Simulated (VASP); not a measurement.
# TiAs: 7 runs along one coordinate

System: TiAs (2 atoms in the cell).
Method: Kohn-Sham DFT of a periodic cell, PBE, VASP PAW PBE potentials, recommended, no spin polarisation (VASP 6.6.1).

The 7 runs differ only in the geometry, by an even scaling of the cell at fixed fractional positions. The structure was built on a prototype by a generator; it need not be a known phase.

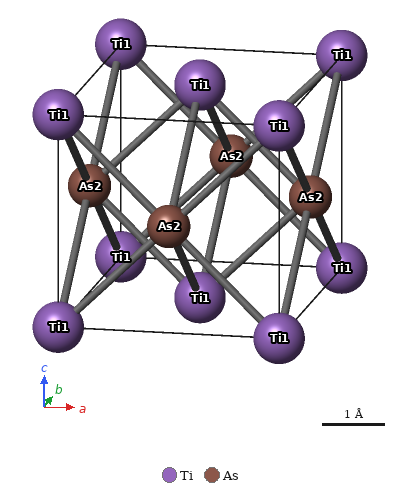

Figure 1. The structure of run 4 (ball-and-stick view of the cell 2 times as large as that of the calculation, set on its symmetry axes, seen slightly off an axis; atoms are numbered from 1 in the order of the input).

### INCAR of run 4
```
SYSTEM = TiAs
ALGO = Normal ; EDIFF = 1E-7
ENCUT = 520 ; GGA = PE
ISIF = 2 ; ISMEAR = -1
LASPH = .TRUE. ; LCHARG = .FALSE.
LREAL = .FALSE. ; LWAVE = .FALSE.
NBANDS = 16 ; NELM = 100
PREC = Accurate ; SIGMA = 0.05
```

### KPOINTS of run 4
```
k-points
0
G
  9 9 8
  0 0 0
```

### POSCAR of run 4
```
TiAs
1.0
    1.8268700000     -2.4281700000      0.0000000000
    1.8268700000      2.4281700000      0.0000000000
    0.0000000000      0.0000000000      3.5422300000
Ti As
1 1
Direct
    0.0000000000      0.0000000000      0.0000000000
    0.5000000000      0.5000000000      0.5000000000
```

Command:
```bash
cat potpaw_PBE.64/Ti_sv/POTCAR potpaw_PBE.64/As/POTCAR > POTCAR
mpirun -np 1 vasp_std > vasp.out
```

Run 5 has the same physical settings and fractional positions; its lattice vectors (Å) are:
```
   1.838969   -2.444251    0.000000
   1.838969    2.444251    0.000000
   0.000000    0.000000    3.565689
```

### Results, with one run withheld

```csv
run,volume per atom (Å³),"free energy per atom, from the lowest run given (meV)",pressure (GPa)
1,14.770,86.00,17.23
2,15.085,55.96,13.39
3,15.399,33.08,9.92
4,15.713,16.65,6.81
5,16.027,?,?
6,16.342,0.62,1.46
7,16.656,0.00,−0.85
```

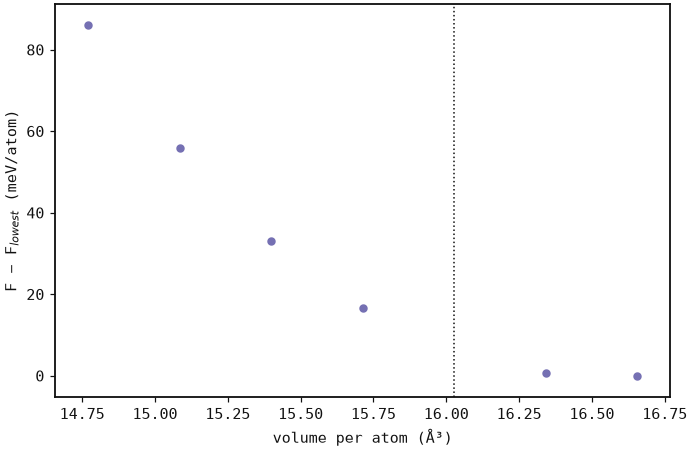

Figure 2. Free energy per atom of the runs given; the dotted line marks run 5.

Estimate the energy of run 5 from the others.

A cubic polynomial in V^(−2/3) (the Birch–Murnaghan form), fitted to the 6 runs given, misses them by at most 0.01 meV per atom. With x = V^(−2/3) − 0.15991 Å⁻², it reads F = 20.018 + 6933.7 x + 5.9366e+05 x² + 3.4254e+05 x³ (meV per atom). At run 5 it gives 6.01 meV per atom, and the run itself gives 6.01. The slope of the fit gives a pressure −dF/dV of 4.04 GPa there, and the run prints 4.01 GPa. The fit has its minimum at 16.540 Å³ per atom, where V d²F/dV² gives 120 GPa. Cell shape and fractional positions are held, so this is the stiffness under even scaling; the relaxed bulk modulus wasn't computed.

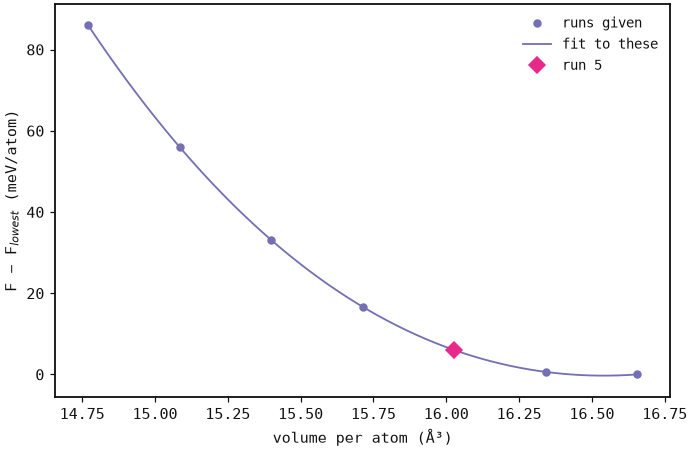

Figure 3. The fit and the withheld run.

### OSZICAR and lines of OUTCAR (run 5)
```
N       E                     dE             d eps       ncg     rms          rms(c)
DAV:   1     0.125249837509E+03    0.12525E+03   -0.80215E+03  4000   0.112E+03
DAV:   2    -0.809950315575E+01   -0.13335E+03   -0.12762E+03  4296   0.310E+02
DAV:   3    -0.152182567888E+02   -0.71188E+01   -0.69634E+01  5896   0.688E+01
DAV:   4    -0.153730302977E+02   -0.15477E+00   -0.15467E+00  4432   0.940E+00
DAV:   5    -0.153774728809E+02   -0.44426E-02   -0.44424E-02  5552   0.144E+00    0.107E+01
DAV:   6    -0.140207492013E+02    0.13567E+01   -0.73722E+00  4400   0.308E+01    0.411E+00
DAV:   7    -0.137226082111E+02    0.29814E+00   -0.11166E+00  4352   0.122E+01    0.247E+00
DAV:   8    -0.137129271801E+02    0.96810E-02   -0.19364E-01  5024   0.439E+00    0.107E+00
DAV:   9    -0.137004575724E+02    0.12470E-01   -0.34426E-02  4360   0.226E+00    0.224E-01
DAV:  10    -0.137007541400E+02   -0.29657E-03   -0.24906E-03  4984   0.490E-01    0.520E-02
DAV:  11    -0.137006943151E+02    0.59825E-04   -0.21947E-04  4632   0.150E-01    0.264E-02
DAV:  12    -0.137007018135E+02   -0.74984E-05   -0.13136E-05  4568   0.320E-02    0.591E-03
DAV:  13    -0.137007014090E+02    0.40456E-06   -0.14256E-06  5224   0.786E-03    0.231E-03
DAV:  14    -0.137007015607E+02   -0.15170E-06   -0.80781E-08  3392   0.292E-03    0.469E-04
DAV:  15    -0.137007015624E+02   -0.17596E-08   -0.24990E-08  2232   0.199E-03
   1 F= -.13700702E+02 E0= -.13694363E+02  d E =-.126768E-01
[... from OUTCAR:]
  free energy    TOTEN  =       -13.70070156 eV
  energy without entropy =      -13.68802481  energy(sigma->0) =      -13.69436319
 E-fermi :   9.2036     XC(G=0): -11.6705     alpha+bet :-15.6448
  free  energy   TOTEN  =       -13.7007015624 eV
  energy  without entropy=      -13.6880248103  energy(sigma->0) =      -13.69436319
```

Wall times with 2 atoms in the input: PBE single point, 27 s; PBE equation of state (6 runs), 24 to 31 s each. They ran on one MPI rank of Intel Xeon Platinum 8488C (Sapphire Rapids). The times give a sense of scale, and aren't a controlled comparison. The hosts were shared with other jobs, which can slow a run.
